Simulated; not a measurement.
## Co: 5 runs along one coordinate

System: Co (Fm-3m, 1 atom in the cell).
Method: DFT, RPBE, plane waves (420 eV) with PAW, scalar-relativistic, no spin polarisation.

The 5 runs differ only in the geometry, by an even scaling of the cell at fixed fractional positions.

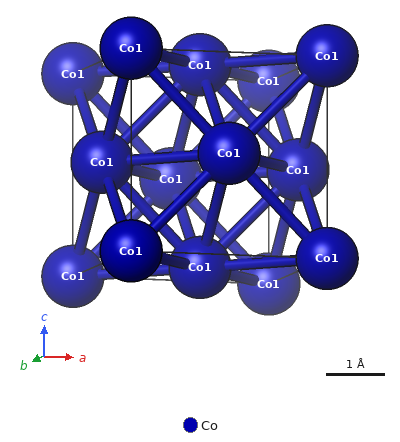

Figure 1. The structure of run 3 (ball-and-stick view of the cell 4 times as large as that of the calculation, set on its symmetry axes, seen at an oblique angle; atoms are numbered from 1 in the order of the input).

**Input of run 3**
```yaml
crystal:
  lattice:
    - [0.0, 1.7657154757, 1.7657154757]
    - [1.7657154757, 0.0, 1.7657154757]
    - [1.7657154757, 1.7657154757, 0.0]
  atoms:
    - { symbol: Co, position: [0.0, 0.0, 0.0] }
hamiltonian:
  xc: rpbe
  pseudopotentials:
    kind: paw
    paw:
      Co: "pseudopotentials/Co.paw"
basis:
  ecutwfc: 420
  fft_grid_basis: typed
kpoints:
  mp_grid: { grid: [17, 17, 17], shift: [0, 0, 0] }
magnetization:
  spin_polarized: false
scf:
  occupations: { method: fermi_dirac, width: 0.1 }
  lower_state_search: "off"
output:
  stress: true
```

Command:
```bash
dft run input.yaml --threads 2 --pin off --max-ram 5120MiB --backend cpu --events-out ev --progress --plain --runs-dir out
```

Lattice vectors (Å) and fractional positions of run 3:
```
   0.000000    1.765715    1.765715
   1.765715    0.000000    1.765715
   1.765715    1.765715    0.000000
Co  0.000000  0.000000  0.000000
```

Run 4 differs from it as follows:
```diff
-    - [0.0, 1.7657154757, 1.7657154757]
-    - [1.7657154757, 0.0, 1.7657154757]
-    - [1.7657154757, 1.7657154757, 0.0]
+    - [0.0, 1.7880686775, 1.7880686775]
+    - [1.7880686775, 0.0, 1.7880686775]
+    - [1.7880686775, 1.7880686775, 0.0]
```

**Results, with one run withheld**

```tsv
run	volume per atom (Å³)	free energy per atom, from the lowest run given (meV)	pressure (GPa)
1	10.163	13.34	10.48
2	10.587	0.00	0.03
3	11.010	11.30	−8.25
4	11.434	?	?
5	11.857	88.36	−19.97
```

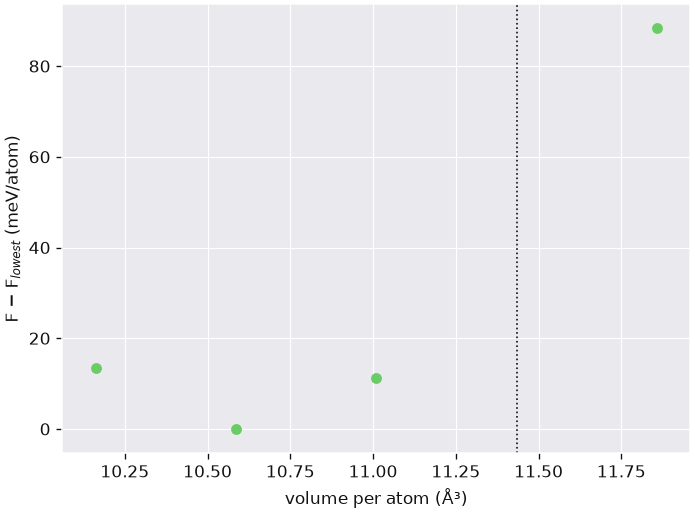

Figure 2. Free energy per atom of the runs given; the dotted line marks run 4.

What should run 4 give?

A quadratic polynomial in V^(−2/3) (the Birch–Murnaghan form), fitted to the 4 runs given, misses them by at most 0.21 meV per atom. With x = V^(−2/3) − 0.20373 Å⁻², it reads F = 5.3177 − 2824.5 x + 3.9026e+05 x² (meV per atom). At run 4 it gives 41.75 meV per atom, and the run itself gives 42.12. The slope of the fit gives a pressure −dF/dV of −14.82 GPa there, and the run prints −14.80 GPa. The fit has its minimum at 10.591 Å³ per atom, where V d²F/dV² gives 226 GPa: the bulk modulus at this level, since symmetry fixes the shape and the positions.

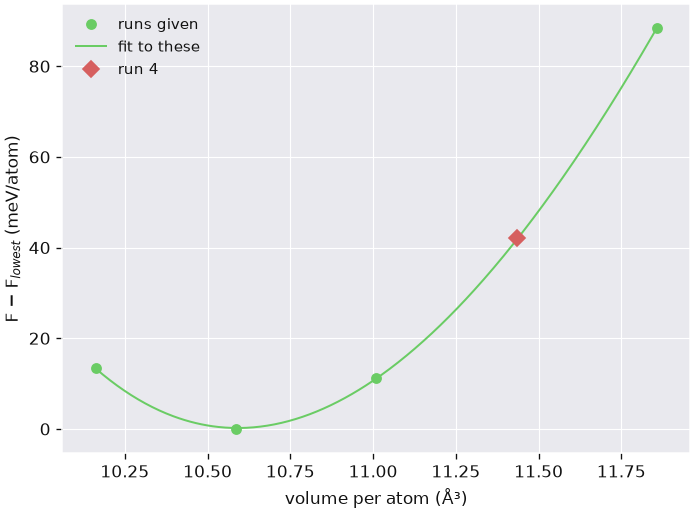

Figure 3. The fit and the withheld run.

**Output, shortened to warnings, some set-up lines, iterations and results (run 4)**
```
Basis set: ecut = 420 eV, 229 PW (Γ)
Symmetry: 48 space group operations
k-points: 165 of 4913
Initial density: superposition of atomic densities (neutral atoms: chi_scale 0, normalization atom), corrected by the library's trained network
[...]
SCF iter   1: F=—  HF=-5130.798109 eV  |F-HF|=—  |Δ(HF+E_count)|=         —  Δρ=7.17e-3  dr2=2.61e-3  ethr=1.77e-3  ⟨swp⟩=5.1  Hψ=10643  notcnv=0
SCF iter   2: F=—  HF=-5130.797953 eV  |F-HF|=—  |Δ(HF+E_count)|=   1.56e-4  Δρ=1.39e-3  dr2=5.01e-5  ethr=1.54e-5  ⟨swp⟩=1.8  Hψ=4595  notcnv=0
SCF iter   3: F=—  HF=-5130.798005 eV  |F-HF|=—  |Δ(HF+E_count)|=   5.16e-5  Δρ=4.90e-4  dr2=5.21e-6  ethr=2.95e-7  ⟨swp⟩=2.1  Hψ=3564  notcnv=0
SCF iter   4: F=-5130.798016 eV  HF=-5130.798016 eV  |F-HF|=6.23e-9  |Δ(HF+E_count)|=   1.09e-5  Δρ=2.38e-5  dr2=2.43e-8  ethr=3.06e-8  ⟨swp⟩=2.0  Hψ=3559  notcnv=0
SCF iter   5: F=-5130.798016 eV  HF=-5130.798016 eV  |F-HF|=1.64e-11  |Δ(HF+E_count)|=  7.05e-10  Δρ=1.29e-6  dr2=6.76e-11  ethr=1.43e-10  ⟨swp⟩=2.0  Hψ=2715  notcnv=0
SCF iter   6: F=-5130.798016 eV  HF=-5130.798016 eV  |F-HF|=2.73e-12  |Δ(HF+E_count)|=  6.18e-11  Δρ=2.66e-7  dr2=1.99e-12  ethr=1.00e-12  ⟨swp⟩=1.0  Hψ=5954  notcnv=0
SCF 1 converged in 6 iterations: F = -5130.798016 eV  dr2 = 1.99e-12
SCF converged after 6 iterations
Free energy (F): -5130.798016 eV
Harris-Foulkes:  -5130.798016 eV  (|F-HF|=2.73e-12)
Internal energy: -5130.709987 eV  (E = F + TS)
E sigma→0 (E₀):  -5130.754002 eV
Entropy (-TS):   -0.088028 eV (-88.028 meV/atom)
Fermi energy:    17.493893 eV
--- Per-component energies (eV) ---
  E_band       = -261.161104
  E_kinetic    = 452.289820
  E_local      = -2905.422661  (includes V_loc(G=0)·N_el)
  E_nonlocal   = 452.546459
  E_hartree    = 1215.280668
  E_xc         = -158.656114
  E_vxc        = -204.377899  (∫ρ·V_xc dr)
  E_paw        = -1519.034225  (= ΣΔE_a)
  E_vpaw       = -486.758332  (= ΣTr[D̂ρ^β])
  E_aug_tail   = 0.000090  (compensation charges beyond the density's cutoff)
  E_ewald      = -2667.667705
  E_core_change = -0.046320  (= ΣΔE_core)
  E_smearing   = -0.088028  (= −TS)
  E_closure    = -0.000000  (closes the sum)
  Σ components = -5130.798016   (vs F -5130.798016, Δ=0.00e0)
--- Stress (GPa, compression-positive) ---
      -14.801848       0.000000       0.000000
        0.000000     -14.801848      -0.000000
        0.000000      -0.000000     -14.801848
  P = ⅓ Tr σ = -14.8018 GPa (-148.018 kbar)
```

Notes: The run has no spin polarisation, so a magnetic state may lie lower.

Timing: 5 timed runs behind this (RPBE equation of state) took 0.92 to 1.1 s of wall time each (median 1 s), on 2 threads of Intel Xeon Platinum 8488C (Sapphire Rapids). The hosts were shared, so the times are rough. The program was a development build.
